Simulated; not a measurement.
## Single-point calculation of MoTe2

The run: single-point calculation of MoTe2 (slab, 6 atoms in the cell). Method and program: DFT PBE+D3(BJ), scalar-relativistic, plane waves, PAW, PAW set soft_1, no spin polarisation.

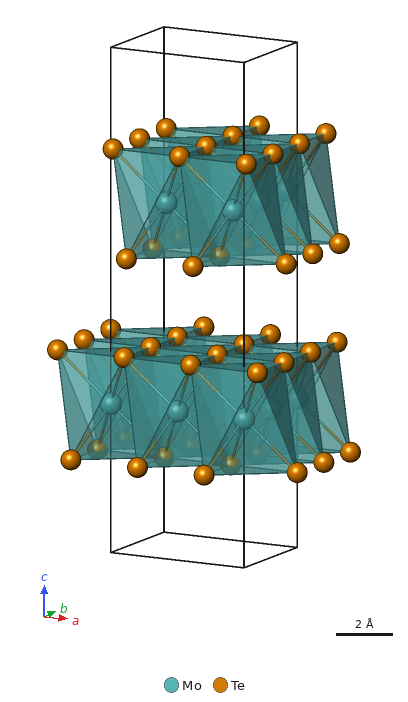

Figure 1. The input geometry (polyhedral view of the 2 × 2 repeat of the cell, with the vacuum cut short, seen slightly off an axis; polyhedra are completed across the faces of the cell). An atom can appear more than once, as a periodic image.

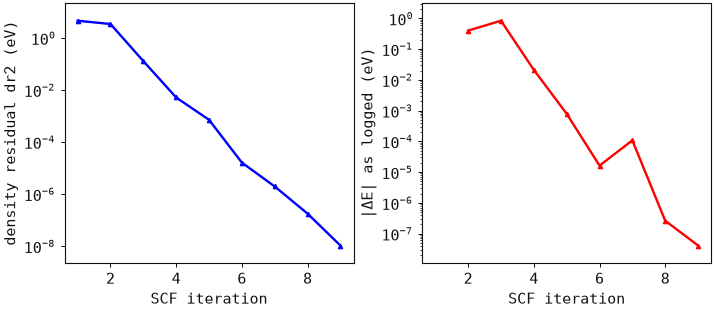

Figure 2. Convergence of the self-consistent field: density residual dr2 and size of the energy change against the SCF iteration. The residual falls at every step.

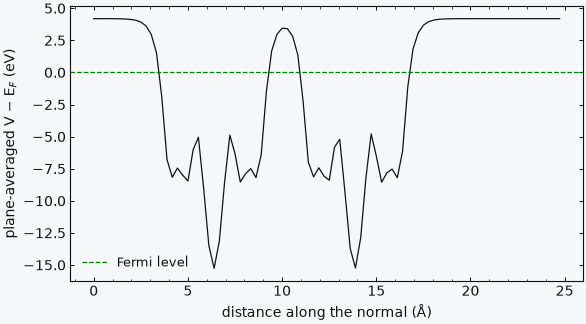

Figure 3. Plane average of the electrostatic potential energy of an electron across the cell, from the Fermi level. The vacuum level lies 4.19 eV above the Fermi level.

These pictures come from the run below.

**Input**
```yaml
crystal:
  lattice:
    - [3.4444289651, 0.0, 0.0]
    - [-1.7222144826, 2.9829629853, 0.0]
    - [0.0, 0.0, 25.0106133632]
  atoms:
    - { symbol: Mo, position: [0.0, 0.0, 0.2549978782] }
    - { symbol: Te, position: [0.3333333333, 0.6666666667, 0.3300721402] }
    - { symbol: Te, position: [0.6666666667, 0.3333333333, 0.1799236162] }
    - { symbol: Mo, position: [-0.1666666667, 1.0, 0.5542830886] }
    - { symbol: Te, position: [0.1666666667, 1.6666666667, 0.6293573506] }
    - { symbol: Te, position: [0.5, 1.3333333333, 0.4792088266] }
basis:
  ecutwfc: 420
kpoints:
  mp_grid: { grid: [12, 12, 1] }
hamiltonian:
  xc: pbe
  pseudopotentials: { kind: paw, paw: { folder: soft_1 } }
  dispersion: d3bj
scf:
  occupations: { method: gaussian, width: 0.1 }
output:
  forces: true
  eigenvalues: true
efield:
  axis: 3
  dipole_correction: true
  ramp_width: 0.04
```

Run as:
```bash
dft run input.yaml --threads 1 --pin off --max-ram 3072MiB --backend cpu --events-out ev --progress --plain --runs-dir out
```

**Output**
```
Engine: dft, x86_64-unknown-linux-gnu
Pseudopotentials: kind: paw
Pseudopotential: Mo, paw, valence charge 14, recommended cutoff 420 eV (normal), [file]
Pseudopotential: Te, paw, valence charge 16, recommended cutoff 420 eV (normal), [file]
Functional definition: PBE
  parameter kappa = 0.804
  parameter beta = 0.06672455060314922
  exchange = pbe_x(kappa = kappa, mu = beta*pi^2/3)
  correlation = pbe_c(beta = beta)
Crystal: 6 atoms, lattice volume = 256.974 Å³
Basis set: ecut = 420 eV, 4991 PW (Γ), exchange–correlation on 48×48×360 points (8 copies of the dense FFT grid, shifted against one another)
Bands: 56, of which v1, the nominal top of the filled ones, is band 46 counted from 1 (45 counted from 0)
Symmetry: 1 space group operations
k-points: 74 of 144 (time reversal used)
Non-local potential: Mo, projectors of the file, l = 0: 3, l = 1: 2, l = 2: 2, l = 3: 1
Non-local potential: Te, projectors of the file, l = 0: 2, l = 1: 2, l = 2: 2, l = 3: 1
PAW form: soft (Blöchl's): semilocal exchange-correlation on the pseudo side does not see the compensation charge
PAW one-centre angular grid: Mo, 590 points (default); XC on 64 Gauss nodes
PAW one-centre angular grid: Te, 590 points (default); XC on 64 Gauss nodes
Initial density: superposition of atomic densities (neutral atoms: chi_scale 0, normalization atom)
Initial wavefunctions: pseudopotential atomic-orbital guess
Functional: x = pbe(κ = 0.804, μ = 0.2195149727645171), c = pbe(β = 0.06672455060314922)
SCF iter   1: F=—  HF=-37836.882375 eV  |F-HF|=—  |Δ(HF+E_count)|=         —  Δρ=3.58e-2  dr2=4.51e0  ethr=3.10e-3  p=0.000 e·Å  D=4.91e-7 V/Å  ΔV_dip=-0.00 eV  dr2_dipole=4.31e-7  V_vac-E_F(+/−)=4.93/4.93 eV  ⟨swp⟩=10.5  Hψ=18722  notcnv=0
efield: sawtooth ramp at fractional position 0.8846 (placed from the atoms, in the widest stretch of the axis that holds none; the zero of the levels goes with the place), width 0.0400; the density the first Hamiltonian is built on has a dipole p = 0.000 e·Å; the dipole correction subtracts the counter field D = 4.91e-7 V/Å, which shifts the + side's vacuum level by -0.00 eV against the − side's; the planar-averaged density in the ramp window peaks in size at 2.9e-6 e/Å³
preconditioner: auto → LDOS  [metal: Δε(μ)=0.023 eV  Ē_g=7.642 eV  σ=0.100 eV  W_gap=0.13  n_scr=60 (ndim 8)  ℏωp=13.9 eV  f_vac=0.406  D(μ)=2.08/eV (n_scr^D=8)  β→1.0]
SCF iter   2: F=—  HF=-37836.485641 eV  |F-HF|=—  |Δ(HF+E_count)|=   3.97e-1  Δρ=3.09e-2  dr2=3.38e0  ethr=3.10e-3  p=-0.001 e·Å  D=-4.63e-4 V/Å  ΔV_dip=0.01 eV  dr2_dipole=5.48e-5  V_vac-E_F(+/−)=3.88/3.87 eV  ⟨swp⟩=3.0  Hψ=9360  notcnv=0  defer=236
SCF iter   3: F=—  HF=-37835.656930 eV  |F-HF|=—  |Δ(HF+E_count)|=   8.29e-1  Δρ=5.52e-3  dr2=1.27e-1  ethr=3.10e-3  p=0.000 e·Å  D=1.08e-4 V/Å  ΔV_dip=-0.00 eV  dr2_dipole=1.03e-6  V_vac-E_F(+/−)=4.23/4.23 eV  ⟨swp⟩=2.9  Hψ=8401  notcnv=0  defer=236
SCF iter   4: F=—  HF=-37835.635974 eV  |F-HF|=—  |Δ(HF+E_count)|=   2.10e-2  Δρ=9.41e-4  dr2=5.07e-3  ethr=1.38e-4  p=-0.000 e·Å  D=-1.30e-5 V/Å  ΔV_dip=0.00 eV  dr2_dipole=2.37e-7  V_vac-E_F(+/−)=4.23/4.23 eV  ⟨swp⟩=2.0  Hψ=6338  notcnv=0  defer=230
SCF iter   5: F=—  HF=-37835.635189 eV  |F-HF|=—  |Δ(HF+E_count)|=   7.85e-4  Δρ=3.45e-4  dr2=7.05e-4  ethr=5.52e-6  p=0.000 e·Å  D=1.15e-5 V/Å  ΔV_dip=-0.00 eV  dr2_dipole=1.92e-8  V_vac-E_F(+/−)=4.19/4.19 eV  ⟨swp⟩=3.1  Hψ=8531  notcnv=0  defer=230
SCF iter   6: F=—  HF=-37835.635173 eV  |F-HF|=—  |Δ(HF+E_count)|=   1.62e-5  Δρ=8.89e-5  dr2=1.60e-5  ethr=7.67e-7  p=0.000 e·Å  D=3.72e-6 V/Å  ΔV_dip=-0.00 eV  dr2_dipole=5.89e-9  V_vac-E_F(+/−)=4.19/4.19 eV  ⟨swp⟩=2.4  Hψ=5660  notcnv=0  defer=230
SCF iter   7: F=—  HF=-37835.635066 eV  |F-HF|=—  |Δ(HF+E_count)|=   1.07e-4  Δρ=2.48e-5  dr2=1.93e-6  ethr=1.73e-8  p=-0.000 e·Å  D=-4.38e-8 V/Å  ΔV_dip=0.00 eV  dr2_dipole=1.77e-9  V_vac-E_F(+/−)=4.19/4.19 eV  ⟨swp⟩=3.0  Hψ=8839  notcnv=0  defer=230
SCF iter   8: F=—  HF=-37835.635066 eV  |F-HF|=—  |Δ(HF+E_count)|=   2.62e-7  Δρ=6.84e-6  dr2=1.75e-7  ethr=2.10e-9  p=0.000 e·Å  D=4.53e-7 V/Å  ΔV_dip=-0.00 eV  dr2_dipole=3.66e-12  V_vac-E_F(+/−)=4.19/4.19 eV  ⟨swp⟩=2.1  Hψ=7114  notcnv=0  defer=230
SCF iter   9: F=-37835.635066 eV  HF=-37835.635066 eV  |F-HF|=2.16e-8  |Δ(HF+E_count)|=   4.09e-8  Δρ=2.37e-6  dr2=1.04e-8  ethr=1.09e-10  p=0.000 e·Å  D=2.99e-7 V/Å  ΔV_dip=-0.00 eV  dr2_dipole=1.87e-11  V_vac-E_F(+/−)=4.19/4.19 eV  ⟨swp⟩=15.6  Hψ=19430  notcnv=0
SCF 1 converged in 9 iterations: F = -37835.635066 eV  dr2 = 1.04e-8
  greatest PAW one-centre occupation: 0.999 electrons in one spin orbital (limit 2), on the Mo atom at site 0 (counted from 0), in its partial waves of l = 0
SCF converged after 9 iterations
Free energy (F): -37835.635066 eV
Harris-Foulkes:  -37835.635066 eV  (|F-HF|=2.16e-8)
Internal energy: -37835.624191 eV  (E = F + TS)
E sigma→0 (E₀):  -37835.629629 eV
Entropy (-TS):   -0.010875 eV (-1.812 meV/atom)
Fermi energy:    5.809584 eV
Dipole field:    D = -0.000005 V/Å  (p = -0.000007 e·Å, saw-weighted, corrected)
Work function:   Φ+ = 4.1942 eV   Φ− = 4.1941 eV
Levels:          The Fermi level and band energies are counted from a zero that moves with the ramp; work functions are not
--- Per-component energies (eV) ---
  E_band       = -1801.639231
  E_kinetic    = 1535.669411
  E_local      = -67800.737114  (includes V_loc(G=0)·N_el)
  E_nonlocal   = 564.689974
  E_hartree    = 33326.364397
  E_xc         = -842.086526
  E_vxc        = -847.011701  (∫ρ·V_xc dr)
  E_paw        = -25111.369422  (= ΣΔE_a)
  E_vpaw       = -1906.989863  (= ΣTr[D̂ρ^β])
  E_aug_tail   = 0.000462  (compensation charges beyond the density's cutoff)
  E_efield     = 0.000000  (sawtooth field / dipole correction)
  E_vefield    = 0.000000  (∫n·V_field dr)
  E_ewald      = 20494.639966
  E_disp       = -2.795340  (pairwise vdW)
  E_smearing   = -0.010875  (= −TS)
  E_closure    = 0.000000  (closes the sum)
  Σ components = -37835.635066   (vs F -37835.635066, Δ=0.00e0)
--- Forces (eV/Å), atoms counted from 1 ---
  atom   1  Mo     0.00122284     0.00879162     0.00918799
  atom   2  Te    -0.01227897     0.01353163     0.06967797
  atom   3  Te    -0.00033012    -0.00020671     0.02780362
  atom   4  Mo    -0.00122276    -0.00879164    -0.00918627
  atom   5  Te     0.00033013     0.00020669    -0.02780317
  atom   6  Te     0.01227896    -0.01353163    -0.06968016
  max |Σ_I F_I| component: 8.91e-8 eV/Å
--- Band table (eV; the first three rows and the last of 74) ---
  k-point 0: bands = ["-55.4686", "-55.4686", "-31.4302", "-31.4302", "-31.4301", "-31.4301", "-31.4211", "-31.4211", "-31.4209", "-31.4209", "-31.3502", "-31.3500", "-31.3499", "-31.3499", "-31.3440", "-31.3438", "-31.3437", "-31.3437", "-31.3272", "-31.3261", "-31.3235", "-31.3235", "-29.6136", "-29.6136", "-29.4760", "-29.4760", "-29.4755", "-29.4755", "-7.6839", "-7.5892", "-6.9362", "-6.8030", "-0.1776", "0.2681", "2.4447", "3.3478", "3.4946", "3.4973", "3.4984", "3.5009", "4.2285", "4.7169", "5.1240", "5.1243", "5.1245", "5.1250", "7.4613", "7.4939", "7.5049", "7.5344", "9.2923", "9.4874", "9.5090", "9.5607", "9.5669", "9.6179"]
  k-point 1: bands = ["-55.4678", "-55.4678", "-31.4298", "-31.4298", "-31.4282", "-31.4282", "-31.4216", "-31.4216", "-31.4193", "-31.4193", "-31.3509", "-31.3508", "-31.3507", "-31.3505", "-31.3457", "-31.3455", "-31.3439", "-31.3438", "-31.3263", "-31.3253", "-31.3227", "-31.3226", "-29.6088", "-29.6088", "-29.4869", "-29.4869", "-29.4779", "-29.4779", "-7.5761", "-7.4815", "-6.8599", "-6.7293", "-0.0514", "0.3943", "2.2788", "2.8681", "3.5387", "3.5435", "3.5470", "3.8106", "4.2411", "4.6461", "4.9322", "5.0019", "5.0023", "5.0074", "7.0157", "7.0886", "7.4987", "7.5275", "8.8344", "8.9197", "9.3628", "9.4112", "9.4360", "9.6349"]
  k-point 2: bands = ["-55.4656", "-55.4656", "-31.4295", "-31.4295", "-31.4234", "-31.4234", "-31.4229", "-31.4229", "-31.4144", "-31.4143", "-31.3544", "-31.3542", "-31.3526", "-31.3525", "-31.3489", "-31.3488", "-31.3442", "-31.3440", "-31.3240", "-31.3231", "-31.3202", "-31.3201", "-29.5960", "-29.5960", "-29.5168", "-29.5168", "-29.4840", "-29.4840", "-7.2607", "-7.1666", "-6.6375", "-6.5147", "0.3088", "0.7519", "1.9128", "2.2879", "3.4594", "3.6043", "3.6098", "3.6289", "3.9340", "4.2068", "4.5215", "4.7984", "4.8022", "4.8574", "6.3659", "6.5656", "7.4080", "7.4460", "7.8546", "8.0112", "9.0608", "9.1204", "9.7867", "9.9955"]
  k-point 73: bands = ["-55.4563", "-55.4563", "-31.4401", "-31.4400", "-31.4226", "-31.4226", "-31.4011", "-31.4010", "-31.3939", "-31.3939", "-31.3737", "-31.3735", "-31.3597", "-31.3595", "-31.3524", "-31.3523", "-31.3455", "-31.3453", "-31.3156", "-31.3153", "-31.3092", "-31.3090", "-29.6403", "-29.6403", "-29.5417", "-29.5417", "-29.5086", "-29.5086", "-5.4876", "-5.4791", "-5.0791", "-5.0730", "-0.6380", "-0.6208", "0.4212", "0.4889", "1.8540", "1.9499", "3.0128", "3.0335", "3.3198", "3.4746", "3.7770", "3.8724", "5.2675", "5.3458", "6.6995", "6.6995", "6.8666", "6.8988", "8.5472", "8.7546", "8.9066", "9.0061", "9.5589", "10.2108"]
```

**Summary**

```csv
quantity,value
outcome,converged
electrons treated,92
free energy,−37835.6351 eV
"work function, top face",4.19 eV
"work function, bottom face",4.19 eV
Fermi energy,5.810 eV
gap on the k-point mesh,none (metallic)
work function (upper face),4.19 eV
largest force (length of the vector),0.072 eV/Å
hardware,"1 thread of Intel Xeon (Granite Rapids), 32 GiB of memory available, shared host"
wall time,46 s
peak memory,0.96 GiB
```
